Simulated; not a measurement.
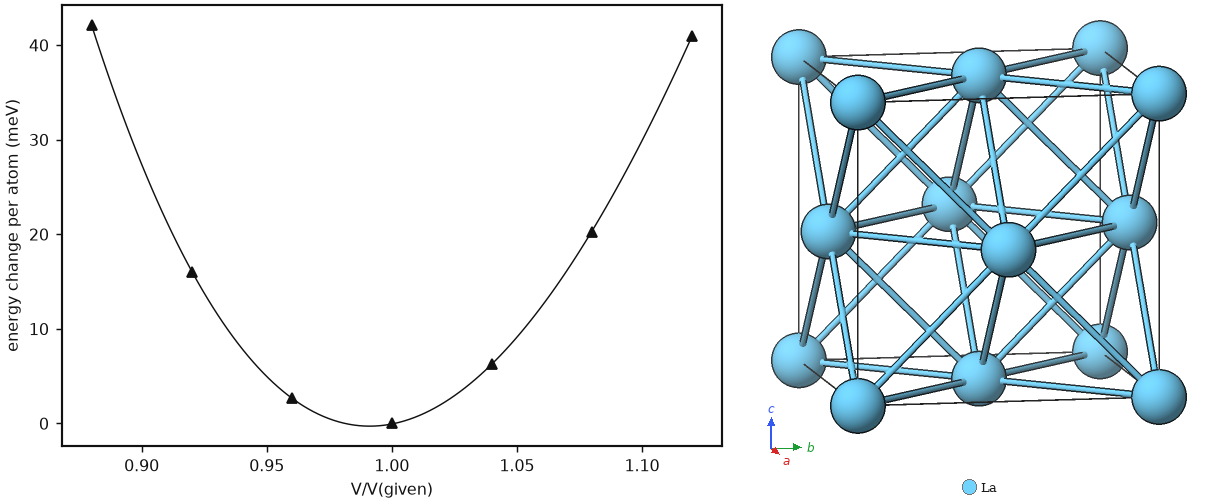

The picture above shows the energy change per atom against V/V(given) for La, space group Fm-3m (No. 225). The conventional cell is drawn beside the plot.

Cell as given: a = 3.813 Å, b = 3.813 Å, c = 3.813 Å, α = 60.00°, β = 60.00°, γ = 60.00°; 1 atom.

Computed with an electronic-structure code: plane-wave DFT, scalar-relativistic PAW made under PBE with cores redone for the functional, no dispersion; the given relaxed cell is scaled uniformly, energy at zero smearing counts from the unscaled cell, pressure at the given Fermi-Dirac smearing is positive in compression. Level: RPBE, no spin polarisation.

- wave cutoff: 420 eV
- smearing width: 0.1 eV
- k mesh: 11×11×11

V(given) is 39.20 Å³/atom.

> What equilibrium volume and bulk modulus follow from the curve?

A third-order Birch–Murnaghan fit gives V0 = 38.86 Å³/atom, B0 = 23.8 GPa and B′ = 3.0.

The computed values:

```tsv
V/V(given)	energy change per atom (meV)
0.88	42.15
0.92	16.06
0.96	2.70
1.00	0.00
1.04	6.28
1.08	20.27
1.12	41.00
```

Timing: 7 timed runs behind this (RPBE equation of state) took 0.89 to 1.4 s of wall time each (median 1.1 s), on 2 threads of Arm Neoverse V1. The hosts were shared, so the times are rough. The program was a development build.
